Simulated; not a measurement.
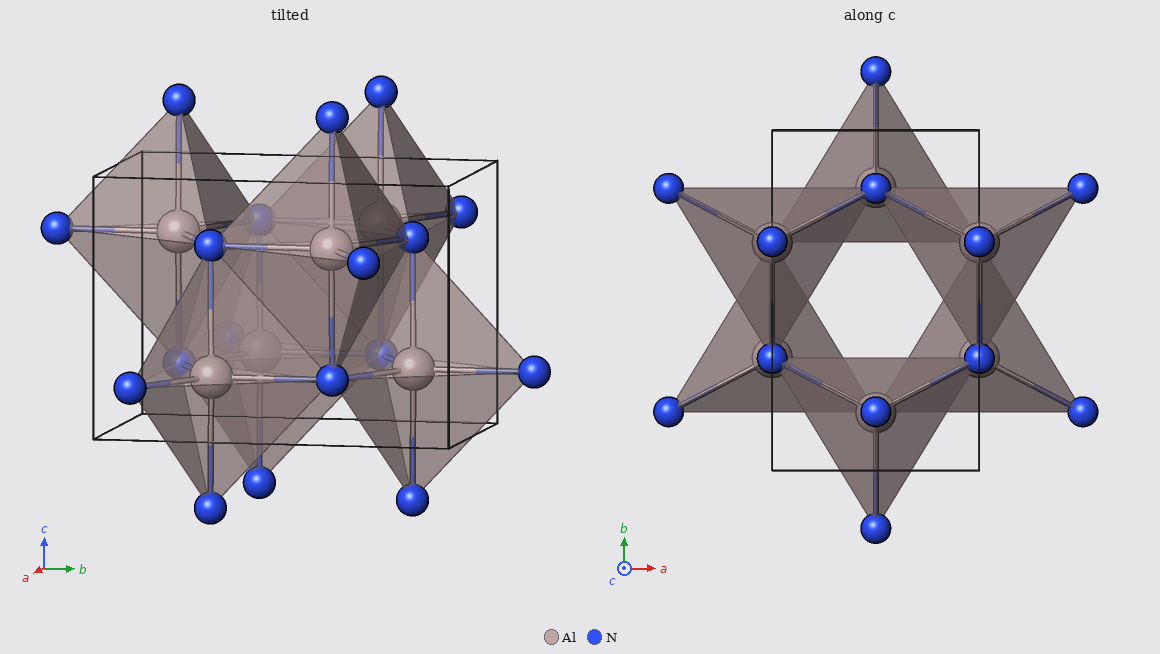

The structure above is drawn in polyhedral style and viewed slightly off an axis and along the c axis. Atoms at the boundary of the conventional unit cell (the box) are drawn once for each face, edge or corner they touch. Some neighbours outside the box are added.

AlN, space group Cmcm (No. 63), a = 3.473 Å, b = 5.703 Å, c = 4.137 Å, α = 90.00°, β = 90.00°, γ = 90.00°. Its origin is a structure type filled with these elements by a generator (whether the compound takes this form wasn't checked). The cell was then strained or its atoms displaced on purpose. It was run through an electronic-structure code as a DFT input.

This one geometry was computed with an electronic-structure code (DFT, plane waves, PAW) at three levels of theory: PBE, HSE06 and r2SCAN. It was relaxed with r2SCAN and then strained.

**Which level gives the highest pressure at this volume, and what does that say about its equilibrium volume?**

Highest: PBE (-6.2 GPa), which points to the largest equilibrium volume. Lowest, with the smallest volume: HSE06 (-12.2 GPa). Levels within 0.5 GPa of each other can't be told apart.

**How does the band gap change with the level of theory?**

PBE: a gap of 3.14 eV, direct; r2SCAN: a gap of 3.69 eV, direct; HSE06: a gap of 4.39 eV, direct.

**Collect the results in a table.**

| level | cutoff (eV) | k-mesh of the run's cell | gap (eV) | pressure (GPa) |
| --- | --- | --- | --- | --- |
| PBE | 420 | 12×12×6 | 3.14 | -6.2 |
| HSE06 | 420 | 6×6×4 | 4.39 | -12.2 |
| r2SCAN | 500 | 12×12×6 | 3.69 | -11.5 |

Gaps are taken on the k-mesh, the band path or extra points of each run.

Wall-clock times with 4 atoms in the input: PBE single point, 6.1 s; r2SCAN single point, 13 s; HSE06 single point, 1.9 min. They ran on 4 threads (processor not recorded). Launch command: `dft run input.yaml --threads 4 --pin off --max-ram 3686MiB --backend cpu --events-out ev --progress --plain --runs-dir out`. The times give a sense of scale, and aren't a controlled comparison. The program was a development build.
